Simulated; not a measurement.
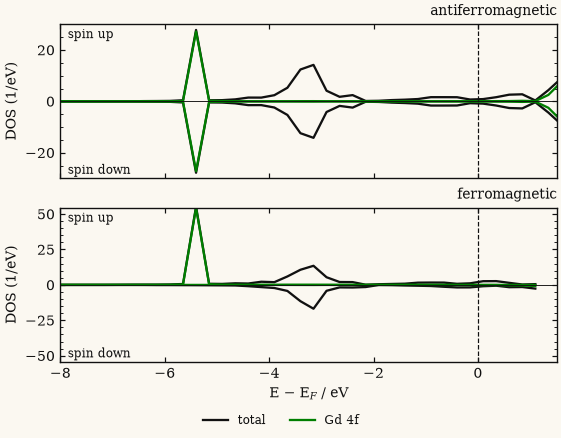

Spin-resolved densities of states of GdCu, space group Pm-3m (No. 221), 4 atoms in the cell, a structure borrowed from another compound, in two magnetic states on the same cell (spin down negative; each from its own Fermi level). DFT with r2SCAN, PAW plane waves, spin-polarised, 6×6×6 k mesh, Fermi-Dirac smearing of 0.1 eV.

> How does the magnetic order change the electronic structure?

Antiferromagnetic: net moment 0.0 μB, local moments 14.5 μB in all, metal; ferromagnetic: net moment 14.8 μB, local moments 14.8 μB in all, metal.

> Which of these states is lowest in energy?

The two lowest lie within 7 meV an atom, the ferromagnetic one lower, which is too close to call at this level.

The structure was built from a prototype or by substitution, so it need not be a known phase. Spin-orbit coupling is left out, which matters for Gd.

Run times: of two timed runs behind this (inputs of 4 atoms), the shorter needed 56 s of wall time and the longer 2.7 min, on one thread (processor not recorded). The program was a development build.
